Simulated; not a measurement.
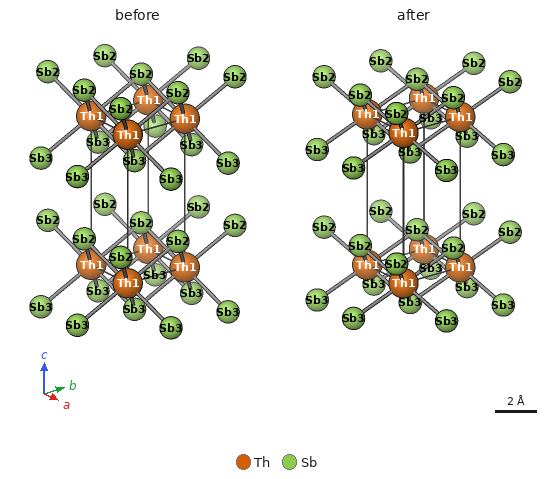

The structure of crystalline ThSb₂ (built on the CdI2 type) (coarse preliminary run) before (left) and after (right) a relaxation, at one scale.

The picture is a ball-and-stick view of the cell of the calculation, seen slightly off an axis.

Theory: DFT PBEsol, scalar-relativistic, plane waves, PAW.

Input file:
```yaml
crystal:
  lattice:
    - [4.6886110768, 0.0, 0.0]
    - [-2.3443055384, 4.0604563009, 0.0]
    - [0.0, 0.0, 7.5637027748]
  atoms:
    - { symbol: Th, position: [0.0, 0.0, 0.0] }
    - { symbol: Sb, position: [0.3333333333, 0.6666666667, 0.252] }
    - { symbol: Sb, position: [0.6666666667, 0.3333333333, 0.748] }
basis:
  ecutwfc: 420
  ecutrho_ratio: 4
kpoints:
  mp_grid: { grid: [6, 6, 4] }
hamiltonian:
  xc: pbesol
scf:
  occupations: { method: gaussian, width: 0.05 }
output:
  forces: true
  stress: true
  eigenvalues: true
relax:
  f_tol: 0.04
  max_steps: 40
  cell: { stress_tol: 0.4, fix: [volume] }
```

What changed between the two?

The largest moves relative to the cell, 0.37 Å, are those of Sb2 and Sb3. Sb3 goes along +c. Th stays in place. The drawn cell changes at constant volume: a = b 4.689 → 4.661 Å (−0.6 %), c 7.564 → 7.652 Å (+1.2 %). Among the contacts that change: Th1–Sb2 3.311 → 3.111 Å. Among the angles between lasting bonds that change: Sb2–Th1–Sb3 89.8° → 83.0°, Sb2–Th1–Sb2 90.2° → 97.0°, Th1–Sb2–Th1 90.2° → 97.0°. The space group stays P-3m1 (No. 164). After 3 accepted moves (4 points after the start) the energy has fallen by 0.377 eV per cell of the calculation. Largest force component: 0.93 eV/Å at the start, 0.02 eV/Å at the end. The pressure goes from −6.25 to −0.68 GPa. At 1 point the geometry stayed and the basis and grid were re-selected for the new cell (energy shift of less than 0.05 meV per cell of the calculation at most each time). The run took about 50 core-seconds on a shared host.
